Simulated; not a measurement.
## Two runs on AlO

System: AlO (P4/nmm, 4 atoms in the cell).
Method of run A: DFT PBE, scalar-relativistic, plane waves, PAW, spin-polarised.

The structure was made by swapping elements on the sites of another compound; it need not be a known phase. Text and figures count atoms from 1; the logs count them from 0 in places.

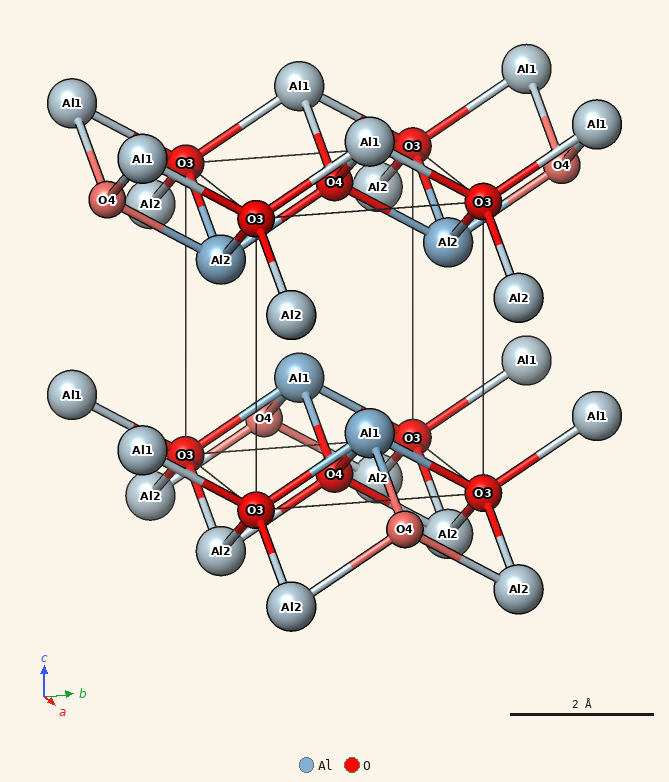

**Figure 1.** The structure (ball-and-stick view of the cell of the calculation, seen slightly off an axis; neighbours outside the cell are drawn fainter; atoms are numbered from 1 in the order of the input). Near neighbours in the crystal (not all of them lie inside the picture): Al has 4 O at 1.94 Å; O has 4 Al at 1.94 Å.

The input, run A:
```yaml
crystal:
  lattice:
    - [3.339343483, 0.0, 0.0]
    - [0.0, 3.339343483, 0.0]
    - [0.0, 0.0, 4.2195508684]
  atoms:
    - { symbol: Al, position: [0.0, 0.5, 0.2351] }
    - { symbol: Al, position: [0.5, 0.0, 0.7649] }
    - { symbol: O, position: [0.0, 0.0, 0.0], spin: 1.0 }
    - { symbol: O, position: [0.5, 0.5, 0.0], spin: 1.0 }
basis:
  ecutwfc: 420
kpoints:
  mp_grid: { grid: [6, 6, 4] }
hamiltonian:
  xc: pbe
scf:
  occupations: { method: gaussian, width: 0.1 }
  lower_state_search: "off"
output:
  forces: true
  stress: true
  eigenvalues: true
  populations: true
magnetization:
  spin_polarized: true
```

Command:
```bash
dft run input.yaml --threads 1 --pin off --max-ram 2560MiB --backend cpu --events-out ev --progress --plain --runs-dir out
```

Hardware: 1 thread of Intel Xeon (Granite Rapids), 192 GiB of memory available, shared host.

Output, shortened to warnings, some set-up lines, iterations and results (run A):
```
WARN: the starting moments were not kept: the SCF closed with an absolute magnetisation of 1.3e-6 μB, where they sum to 2 μB in size (2 sites). That is at most 0.1 of that sum. Measured as dr2_m measures the in/out step, that magnetisation stands 2.5e-13 eV from none, at or under the dr2_threshold of 1.0e-7 eV: it is no larger than a step whose dr2_m would equal this threshold. The system may …
Basis set: ecut = 420 eV, 911 PW (Γ), exchange–correlation on 48×48×60 points (8 copies of the dense FFT grid, shifted against one another)
Symmetry: 16 space group operations
k-points: 30 of 144
Initial density: superposition of atomic densities (chi_scale 0.1, normalization cell, long waves kept (reshape's long-wave potential 0.10 eV rms))
[...]
SCF iter   1: F=—  HF=-2212.518587 eV  |F-HF|=—  |Δ(HF+E_count)|=         —  Δρ=9.90e-2 (↑2.77e-2 ↓9.90e-2)  dr2=4.37e0  dr2_m=1.36e0  M=0.108 μB ∫|m|=0.350 μB  β_m=0.30  …
SCF iter   2: F=—  HF=-2211.714293 eV  |F-HF|=—  |Δ(HF+E_count)|=   8.04e-1  Δρ=4.37e-2 (↑4.36e-2 ↓4.37e-2)  dr2=2.55e-1  dr2_m=7.06e-1  M=0.116 μB ∫|m|=0.306 μB  β_m=0.30  …
SCF iter   3: F=—  HF=-2211.859033 eV  |F-HF|=—  |Δ(HF+E_count)|=   1.45e-1  Δρ=3.37e-2 (↑3.37e-2 ↓3.03e-2)  dr2=1.03e-1  dr2_m=3.88e-1  M=0.096 μB ∫|m|=0.249 μB  β_m=0.30  …
SCF iter   4: F=—  HF=-2211.945740 eV  |F-HF|=—  |Δ(HF+E_count)|=   8.67e-2  Δρ=2.26e-2 (↑2.26e-2 ↓2.20e-2)  dr2=8.78e-4  dr2_m=2.14e-1  M=0.072 μB ∫|m|=0.196 μB  β_m=0.30  …
SCF iter   5: F=—  HF=-2211.986707 eV  |F-HF|=—  |Δ(HF+E_count)|=   4.10e-2  Δρ=1.71e-2 (↑1.66e-2 ↓1.71e-2)  dr2=2.78e-4  dr2_m=1.22e-1  M=0.050 μB ∫|m|=0.153 μB  β_m=0.30  …
[... 5 lines ...]
SCF iter  11: F=—  HF=-2212.039485 eV  |F-HF|=—  |Δ(HF+E_count)|=   2.41e-5  Δρ=1.64e-5 (↑1.63e-5 ↓1.64e-5)  dr2=1.18e-8  dr2_m=1.14e-7  M=0.000 μB ∫|m|=0.001 μB  β_m=0.93  …
SCF iter  12: F=-2212.039486 eV  HF=-2212.039486 eV  |F-HF|=2.25e-8  |Δ(HF+E_count)|=   5.27e-7  Δρ=4.34e-6 (↑4.34e-6 ↓4.34e-6)  dr2=4.15e-9  dr2_m=7.42e-9  M=0.000 μB …
SCF iter  13: F=-2212.039486 eV  HF=-2212.039486 eV  |F-HF|=1.19e-10  |Δ(HF+E_count)|=   4.01e-8  Δρ=3.86e-7 (↑3.86e-7 ↓3.06e-7)  dr2=3.66e-11  dr2_m=3.95e-11  M=0.000 μB …
SCF iter  14: F=-2212.039486 eV  HF=-2212.039486 eV  |F-HF|=4.55e-12  |Δ(HF+E_count)|=  1.86e-10  Δρ=5.55e-8 (↑5.54e-8 ↓5.55e-8)  dr2=4.81e-13  dr2_m=1.21e-12  M=0.000 μB …
SCF 1 converged in 14 iterations: F = -2212.039486 eV  dr2 = 4.81e-13
SCF converged after 14 iterations
Magnetization: 0.0000 μB (9.0000 up, 9.0000 down)
Absolute magnetization: 0.0000 μB (∫|ρ↑−ρ↓|, with the PAW one-centre terms)
Spin contamination: 0.0000 ħ² per cell (⟨S²⟩ above its minimum at these occupations)
Per-site moments (μB) at R_I (Å): [(6.936012390047301e-8, 0.8011319536057562), (6.936012389557849e-8, 0.8011319536057561), (-1.86070926368155e-7, 0.8011319536057561), (-1.8607092639481711e-7, 0.8011319536057561)]
Free energy (F): -2212.039486 eV
Harris-Foulkes:  -2212.039486 eV  (|F-HF|=4.55e-12)
Internal energy: -2212.036376 eV  (E = F + TS)
E sigma→0 (E₀):  -2212.037931 eV
Entropy (-TS):   -0.003109 eV (-0.777 meV/atom)
Fermi energy:    7.424172 eV
--- Per-component energies (eV) ---
  E_band       = -1.795665
  E_kinetic    = 406.573184
  E_local      = -999.169635  (includes V_loc(G=0)·N_el)
  E_nonlocal   = 114.473094
  E_hartree    = 402.390332
  E_xc         = -228.919225
  E_vxc        = -248.977648  (∫ρ·V_xc dr)
  E_paw        = -1251.343597  (= ΣΔE_a)
  E_vpaw       = -79.480340  (= ΣTr[D̂ρ^β])
  E_aug_tail   = 0.005034  (compensation charges beyond the density's cutoff)
  E_ewald      = -656.045563
  E_smearing   = -0.003109  (= −TS)
  E_closure    = 0.000000  (closes the sum)
  Σ components = -2212.039486   (vs F -2212.039486, Δ=0.00e0)
--- Forces (eV/Å), atoms counted from 1 ---
  atom   1  Al     0.00000000     0.00000000    -2.82508202
  atom   2  Al    -0.00000000     0.00000000     2.82508202
  atom   3  O      0.00000000     0.00000000    -0.00000000
  atom   4  O     -0.00000000     0.00000000     0.00000000
  max |Σ_I F_I| component: 1.04e-17 eV/Å
--- Stress (GPa, compression-positive) ---
        7.358630       0.000000      -0.000000
        0.000000       7.358630      -0.000000
       -0.000000      -0.000000      -7.379958
  P = ⅓ Tr σ = 2.4458 GPa (24.458 kbar)
--- Löwdin populations: 4 sites ---
  site symbol       q [e]    m [muB]
     0     Al      2.1252     0.0000
     1     Al      2.1252     0.0000
     2      O      6.7952    -0.0000
     3      O      6.7952    -0.0000
  spilling = 0.008842 (of n_electrons = 18.000000)
```

For run B the input was changed thus:
```diff
-    - { symbol: O, position: [0.0, 0.0, 0.0], spin: 1.0 }
-    - { symbol: O, position: [0.5, 0.5, 0.0], spin: 1.0 }
+    - { symbol: O, position: [0.0, 0.0, 0.0] }
+    - { symbol: O, position: [0.5, 0.5, 0.0] }
-  populations: true
-magnetization:
-  spin_polarized: true
```

Predict how the results change.

The energy is the same within 0.01 meV per atom. The SCF takes 6 iterations against 14. The two runs start from different initial densities, which also moves the count.

Output, shortened to warnings, some set-up lines, iterations and results (run B):
```
Basis set: ecut = 420 eV, 911 PW (Γ), exchange–correlation on 48×48×60 points (8 copies of the dense FFT grid, shifted against one another)
Symmetry: 16 space group operations
k-points: 30 of 144
Initial density: superposition of atomic densities (neutral atoms: chi_scale 0, normalization atom), corrected by the library's trained network
[...]
SCF iter   1: F=—  HF=-2212.050609 eV  |F-HF|=—  |Δ(HF+E_count)|=         —  Δρ=7.43e-3  dr2=4.22e-2  ethr=1.77e-3  ⟨swp⟩=5.5  Hψ=2324  notcnv=0
SCF iter   2: F=—  HF=-2212.039481 eV  |F-HF|=—  |Δ(HF+E_count)|=   1.11e-2  Δρ=2.84e-3  dr2=2.92e-3  ethr=2.34e-4  ⟨swp⟩=2.0  Hψ=702  notcnv=0
SCF iter   3: F=—  HF=-2212.039320 eV  |F-HF|=—  |Δ(HF+E_count)|=   1.61e-4  Δρ=8.85e-4  dr2=1.23e-4  ethr=1.62e-5  ⟨swp⟩=2.7  Hψ=646  notcnv=0
SCF iter   4: F=—  HF=-2212.039430 eV  |F-HF|=—  |Δ(HF+E_count)|=   1.10e-4  Δρ=1.69e-4  dr2=5.28e-6  ethr=6.82e-7  ⟨swp⟩=2.2  Hψ=595  notcnv=0
SCF iter   5: F=—  HF=-2212.039486 eV  |F-HF|=—  |Δ(HF+E_count)|=   5.54e-5  Δρ=1.13e-5  dr2=2.81e-8  ethr=2.93e-8  ⟨swp⟩=2.0  Hψ=573  notcnv=0
SCF iter   6: F=-2212.039486 eV  HF=-2212.039486 eV  |F-HF|=2.64e-11  |Δ(HF+E_count)|=   3.67e-8  Δρ=6.64e-7  dr2=1.24e-10  ethr=1.56e-10  ⟨swp⟩=2.5  Hψ=1482  notcnv=0
SCF 1 converged in 6 iterations: F = -2212.039486 eV  dr2 = 1.24e-10
SCF converged after 6 iterations
Free energy (F): -2212.039486 eV
Harris-Foulkes:  -2212.039486 eV  (|F-HF|=2.64e-11)
Internal energy: -2212.036376 eV  (E = F + TS)
E sigma→0 (E₀):  -2212.037931 eV
Entropy (-TS):   -0.003109 eV (-0.777 meV/atom)
Fermi energy:    7.424171 eV
--- Per-component energies (eV) ---
  E_band       = -1.795743
  E_kinetic    = 406.573246
  E_local      = -999.169882  (includes V_loc(G=0)·N_el)
  E_nonlocal   = 114.473132
  E_hartree    = 402.390510
  E_xc         = -228.919231
  E_vxc        = -248.977656  (∫ρ·V_xc dr)
  E_paw        = -1251.343622  (= ΣΔE_a)
  E_vpaw       = -79.480363  (= ΣTr[D̂ρ^β])
  E_aug_tail   = 0.005034  (compensation charges beyond the density's cutoff)
  E_ewald      = -656.045563
  E_smearing   = -0.003109  (= −TS)
  E_closure    = -0.000000  (closes the sum)
  Σ components = -2212.039486   (vs F -2212.039486, Δ=0.00e0)
--- Forces (eV/Å), atoms counted from 1 ---
  atom   1  Al     0.00000000     0.00000000    -2.82508671
  atom   2  Al    -0.00000000     0.00000000     2.82508671
  atom   3  O      0.00000000     0.00000000    -0.00000000
  atom   4  O     -0.00000000     0.00000000     0.00000000
  max |Σ_I F_I| component: 0.00e0 eV/Å
--- Stress (GPa, compression-positive) ---
        7.358585       0.000000      -0.000000
        0.000000       7.358585      -0.000000
       -0.000000      -0.000000      -7.379996
  P = ⅓ Tr σ = 2.4457 GPa (24.457 kbar)
```

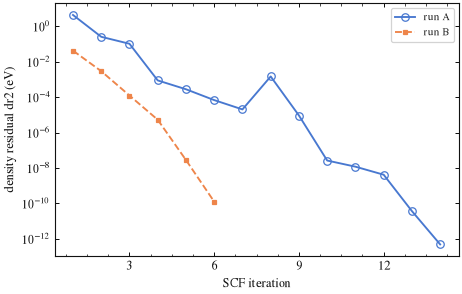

**Figure 2.** Convergence of the two runs: density residual dr2 against the SCF iteration. Run A takes 14 iterations in all, and run B takes 6.

The two runs side by side:

| quantity | run A | run B |
| --- | --- | --- |
| outcome | converged | converged |
| free energy per atom (eV) | −553.0099 | −553.0099 |
| energy per atom, smearing taken to zero (eV) | −553.0095 | −553.0095 |
| gap on the mesh (eV) | 0.00 | 0.00 |
| net moment of the cell (μB) | 0.00 | – |
| absolute moment of the cell (μB) | 0.00 | – |
| pressure (GPa) | 2.45 | 2.45 |
| largest force (eV/Å) | 2.825 | 2.825 |
| SCF iterations | 14 | 6 |
| irreducible k-points | 30 | 30 |
| plane waves at Γ | 911 | 911 |
| wall time (shared host) | 2.2 s | 0.66 s |

For run A: Warnings: starting moments were lost or changed.
